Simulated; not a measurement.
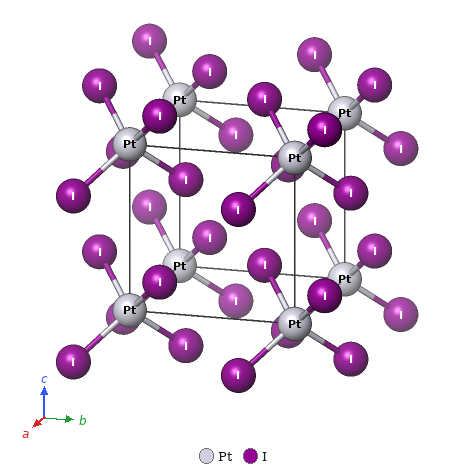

Ball-and-stick model, viewed slightly off an axis. One conventional unit cell is framed, with atoms on its boundary repeated. Finite groups of bonded atoms are drawn whole. Cell: a = 5.73 Å, b = 5.73 Å, c = 5.73 Å, α = 90.00°, β = 90.00°, γ = 90.00°.

Source of the structure: a structure type filled with these elements by a generator (whether the compound takes this form wasn't checked). Earlier steps of the study may have refined or changed the cell and positions. A calculation with the program used it as input.

**State composition, symmetry and coordination.**

The stoichiometry is PtI$_{4}$. The symmetry is that of P-43m (No. 215), on a primitive cubic lattice. Counting shared atoms by their share gives 1 Pt, 4 I, or 5 atoms. Pt bonds to four I in a tetrahedral arrangement at about 2.6 Å. Each I atom has one Pt at about 2.6 Å around it. The bonds build separate PtI4 groups.

The calculation used DFT PBE, scalar-relativistic, plane waves, PAW, with a kinetic-energy cutoff of 420 eV, an 8×8×8 sampling of the Brillouin zone, Gaussian smearing of 0.1 eV, no spin polarisation.

**How large a gap does the method give, if there is one?**

No gap: in this calculation bands cross the Fermi level.

**State the Bader charges by element.**

Pt -0.02 e; I 0.00 e.

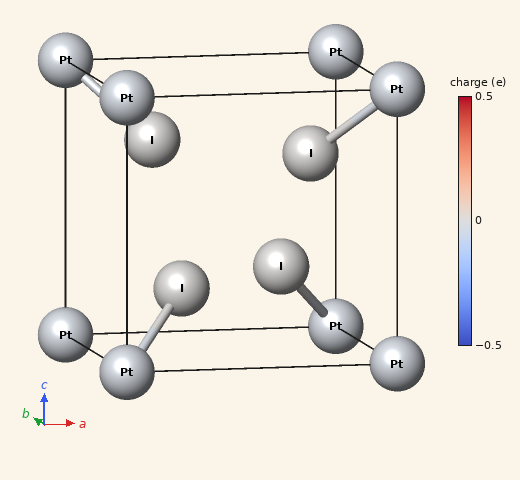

The atoms coloured by those charges. The run's cell of 5 atoms is drawn.

**Is the structure in equilibrium?**

Yes. The largest force is 0.01 eV/Å. The pressure is 0.0 GPa, close to zero.

Run time: the PBE single point behind this (5 atoms in its input) took 2.9 min of wall time on one thread of Intel Xeon Platinum 8259CL (Skylake/Cascade Lake), with a peak memory of 0.84 GiB. Launch command: `dft run input.yaml --threads 1 --pin off --max-ram 2048MiB --backend cpu --events-out ev --progress --plain --runs-dir out`. The host was shared with other jobs. The program was a development build.
